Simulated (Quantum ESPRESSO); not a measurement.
**Single-point calculation, with input and output: Ga**

Ga (2 atoms in the cell), computed with Kohn-Sham DFT of a periodic cell, PBE, unnamed-code NC SR PBE, no spin polarisation (Quantum ESPRESSO 7.5).

The structure was built on a prototype by a generator; it need not be a known phase.

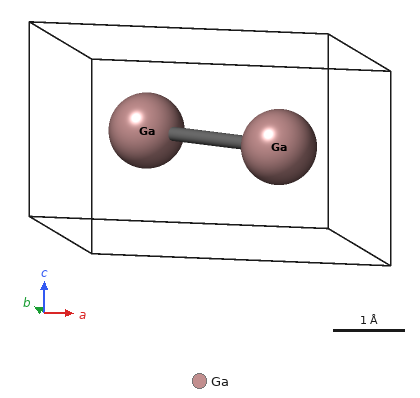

**Figure 1.** The structure (ball-and-stick view of the cell of the calculation, seen slightly off an axis). An atom can appear more than once, as a periodic image. Near neighbours in the periodic cell (some may lie outside the picture): Ga has 5 Ga at 2.39 to 2.77 Å.

### Key numbers

| quantity | value |
| --- | --- |
| outcome | converged |
| space group (tolerance 0.01 Å) | P-1 (2) |
| electrons treated | 26 |
| free energy | −4161.5076 eV |
| Fermi energy | 7.682 eV |
| gap on the k-point mesh | none (metallic) |
| pressure | 0.99 GPa |
| largest force (length of the vector) | 1.204 eV/Å |
| hardware | 1 thread of Arm Neoverse V1, 24 GiB of memory available, shared host |
| wall time | 4 min |
| peak memory | 0.34 GiB |

### Input file
```
&CONTROL
  calculation = 'scf'
  prefix = 'pwscf'
  outdir = './tmp'
  pseudo_dir = './pseudo'
  tprnfor = .true.
  tstress = .true.
  disk_io = 'nowf'
/
&SYSTEM
  ibrav = 0
  nat = 2
  ntyp = 1
  ecutwfc = 80
  nbnd = 20
  occupations = 'smearing'
  smearing = 'fd'
  degauss = 0.00367493
/
&ELECTRONS
  conv_thr = 4d-10
  electron_maxstep = 120
  mixing_beta = 0.5
/
ATOMIC_SPECIES
Ga    69.7230 Ga.upf
CELL_PARAMETERS angstrom
   4.4494700000    0.0000000000    0.0000000000
  -2.2247400000    3.8533600000    0.0000000000
   0.0000000000    0.0000000000    2.7652000000
ATOMIC_POSITIONS crystal
Ga     0.3233850000    0.6702180000    0.5248350000
Ga     0.7040090000    0.3716570000    0.5211460000
K_POINTS automatic
7 7 10 0 0 0
```

Launch command:
```bash
OMP_NUM_THREADS=1 pw.x -in pw.in > pw.out
```

### Output
```
This program is part of the open-source Quantum ESPRESSO suite
     for quantum simulation of materials; please cite
         "P. Giannozzi et al., J. Phys.:Condens. Matter 21 395502 (2009);
         "P. Giannozzi et al., J. Phys.:Condens. Matter 29 465901 (2017);
         "P. Giannozzi et al., J. Chem. Phys. 152 154105 (2020);
          URL
     in publications or presentations arising from this work. More details at

     G-vector sticks info
     --------------------
     sticks:   dense  smooth     PW     G-vecs:    dense   smooth      PW
     Sum        1555    1555    475                30863    30863    5147

     Using Slab Decomposition

     bravais-lattice index     =            0
     lattice parameter (alat)  =       8.4083  a.u.
     unit-cell volume          =     319.9418 (a.u.)^3
     number of atoms/cell      =            2
     number of atomic types    =            1
     number of electrons       =        26.00
     number of Kohn-Sham states=           20
     kinetic-energy cutoff     =      80.0000  Ry
     charge density cutoff     =     320.0000  Ry
     scf convergence threshold =      4.0E-10
     mixing beta               =       0.5000
     number of iterations used =            8  plain     mixing
     Exchange-correlation= PBE
                           (   1   4   3   4   0   0   0)

     celldm(1)=   8.408280  celldm(2)=   0.000000  celldm(3)=   0.000000
     celldm(4)=   0.000000  celldm(5)=   0.000000  celldm(6)=   0.000000

     crystal axes: (cart. coord. in units of alat)
               a(1) = (   1.000000   0.000000   0.000000 )
               a(2) = (  -0.500001   0.866027   0.000000 )
               a(3) = (   0.000000   0.000000   0.621467 )

     reciprocal axes: (cart. coord. in units 2 pi/alat)
               b(1) = (  1.000000  0.577351 -0.000000 )
               b(2) = (  0.000000  1.154699  0.000000 )
               b(3) = (  0.000000 -0.000000  1.609095 )

     PseudoPot. # 1 for Ga read from file:
     Ga.upf
     Pseudo is Norm-conserving + core correction, Zval = 13.0
    unnamed make-channels, of a published file: Generated using ONCVPSP code by D. R.
     Using radial grid of 1902 points,  6 beta functions with:
                l(1) =   0
                l(2) =   0
                l(3) =   1
                l(4) =   1
                l(5) =   2
                l(6) =   2

     atomic species   valence    mass     pseudopotential
     Ga               13.00    69.72300     Ga( 1.00)

     No symmetry found

   Cartesian axes

     site n.     atom                  positions (alat units)
         1        Ga     tau(   1) = (  -0.0117248   0.5804267   0.3261678  )
         2        Ga     tau(   2) = (   0.5181801   0.3218649   0.3238752  )

     number of k points=   246  Fermi-Dirac smearing, width (Ry)=  0.0037

     Number of k-points >= 100: set verbosity='high' to print them.

     Dense  grid:    30863 G-vectors     FFT dimensions: (  48,  48,  30)

     Initial potential from superposition of free atoms

     starting charge      25.9947, renormalised to      26.0000
     Starting wfcs are   18 randomized atomic wfcs +    2 random wfcs

     Self-consistent Calculation

     iteration #  1     ecut=    80.00 Ry     beta= 0.50
     Davidson diagonalization with overlap
     ethr =  1.00E-02,  avg # of iterations =  4.6

     Threshold (ethr) on eigenvalues was too large:
     Diagonalizing with lowered threshold

     Davidson diagonalization with overlap
     ethr =  6.59E-05,  avg # of iterations =  4.9

     total energy              =    -305.86325137 Ry
     estimated scf accuracy    <       0.01780795 Ry

     iteration #  2     ecut=    80.00 Ry     beta= 0.50
     Davidson diagonalization with overlap
     ethr =  6.85E-05,  avg # of iterations =  1.2

     total energy              =    -305.86485592 Ry
     estimated scf accuracy    <       0.00256695 Ry

     iteration #  3     ecut=    80.00 Ry     beta= 0.50
     Davidson diagonalization with overlap
     ethr =  9.87E-06,  avg # of iterations =  2.1

     total energy              =    -305.86511884 Ry
     estimated scf accuracy    <       0.00040224 Ry

     iteration #  4     ecut=    80.00 Ry     beta= 0.50
     Davidson diagonalization with overlap
     ethr =  1.55E-06,  avg # of iterations =  2.7

     total energy              =    -305.86516218 Ry
     estimated scf accuracy    <       0.00004337 Ry

     iteration #  5     ecut=    80.00 Ry     beta= 0.50
     Davidson diagonalization with overlap
     ethr =  1.67E-07,  avg # of iterations =  2.0

     total energy              =    -305.86516694 Ry
     estimated scf accuracy    <       0.00000100 Ry

     iteration #  6     ecut=    80.00 Ry     beta= 0.50
     Davidson diagonalization with overlap
     ethr =  3.85E-09,  avg # of iterations =  2.0

     total energy              =    -305.86516734 Ry
     estimated scf accuracy    <       0.00000009 Ry

     iteration #  7     ecut=    80.00 Ry     beta= 0.50
     Davidson diagonalization with overlap
     ethr =  3.42E-10,  avg # of iterations =  2.1

     total energy              =    -305.86516737 Ry
     estimated scf accuracy    <          9.9E-09 Ry

     iteration #  8     ecut=    80.00 Ry     beta= 0.50
     Davidson diagonalization with overlap
     ethr =  3.82E-11,  avg # of iterations =  2.4

     total energy              =    -305.86516738 Ry
     estimated scf accuracy    <          1.8E-09 Ry

     iteration #  9     ecut=    80.00 Ry     beta= 0.50
     Davidson diagonalization with overlap
     ethr =  6.97E-12,  avg # of iterations =  2.0

     End of self-consistent calculation

     Number of k-points >= 100: set verbosity='high' to print the bands.

     the Fermi energy is     7.6823 ev

!    total energy              =    -305.86516738 Ry
     estimated scf accuracy    <          2.3E-11 Ry
     smearing contrib. (-TS)   =      -0.00050417 Ry
     internal energy E=F+TS    =    -305.86466320 Ry

     The total energy is F=E-TS. E is the sum of the following terms:
     one-electron contribution =    -154.20403883 Ry
     hartree contribution      =      99.49335990 Ry
     xc contribution           =     -83.64536365 Ry
     ewald contribution        =    -167.50862062 Ry

     convergence has been achieved in   9 iterations

     Forces acting on atoms (cartesian axes, Ry/au):

     atom    1 type  1   force =     0.03823196    0.02703138    0.00014292
     atom    2 type  1   force =    -0.03823196   -0.02703138   -0.00014292

     Total force =     0.066218     Total SCF correction =     0.000004

     Computing stress (Cartesian axis) and pressure

          total   stress  (Ry/bohr**3)                   (kbar)     P=        9.89
   0.00031930   0.00023736   0.00000210           46.97       34.92        0.31
   0.00023736  -0.00008473   0.00000152           34.92      -12.46        0.22
   0.00000210   0.00000152  -0.00003295            0.31        0.22       -4.85

=------------------------------------------------------------------------------=
   JOB DONE.
=------------------------------------------------------------------------------=
```

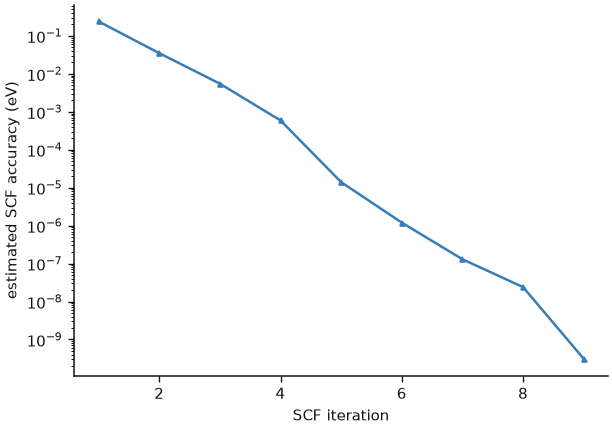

**Figure 2.** Convergence of the self-consistent field: estimated SCF accuracy against the iteration. The field takes 9 iterations in all.

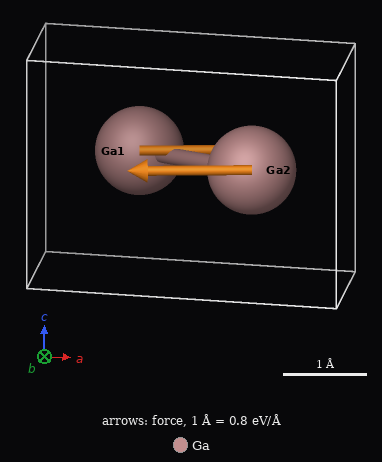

**Figure 3.** Forces on the atoms as orange arrows (ball-and-stick view of the cell of the calculation, seen at an oblique angle; atoms are numbered from 1 in the order of the input). The largest act on Ga1, Ga2 (1.20 eV/Å). The geometry is not a stationary point of this energy.
